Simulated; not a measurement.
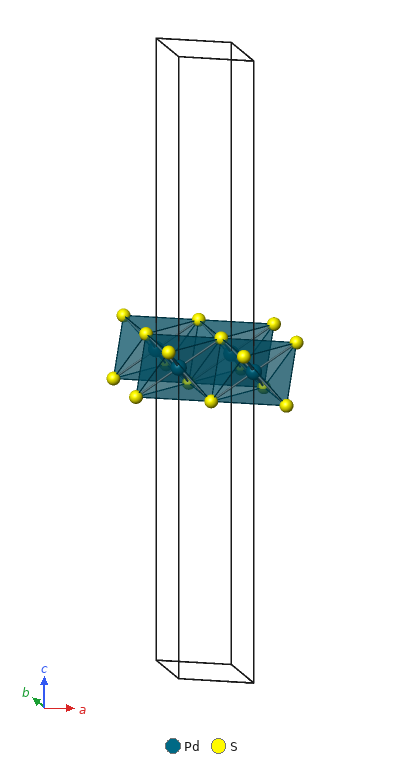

Structure drawing (polyhedral), viewed from the side at a slight tilt. The edges of the simulation cell are marked. Some atoms of the next cells are drawn as well.

PdS$_{2}$, a = 3.55 Å, b = 3.55 Å, c = 29.56 Å, α = 90.00°, β = 90.00°, γ = 120.00°.

Method used: unnamed code, DFT PBE, scalar-relativistic, plane waves, PAW. It ran with a basis cut at 420 eV, k-points on a 12×12×1 grid, Gaussian smearing of 0.02 eV, no spin polarisation.

> Classify it as metallic or gapped, with the value.

A semiconductor at this level, with a gap of 1.25 eV on the k-mesh (the true edges may lie between mesh points, so the gap can be somewhat smaller).

Origin of the cell: a structure type filled with these elements by a generator (whether the compound takes this form wasn't checked). A relaxation with DFT PBE, scalar-relativistic, plane waves, PAW gave the geometry drawn.

Timing: the PBE cell relaxation behind this (3 atoms in its input) needed 30 s on one thread of Arm Neoverse V2, with a peak memory of 0.5 GiB. The host was shared, and the program was a development build.
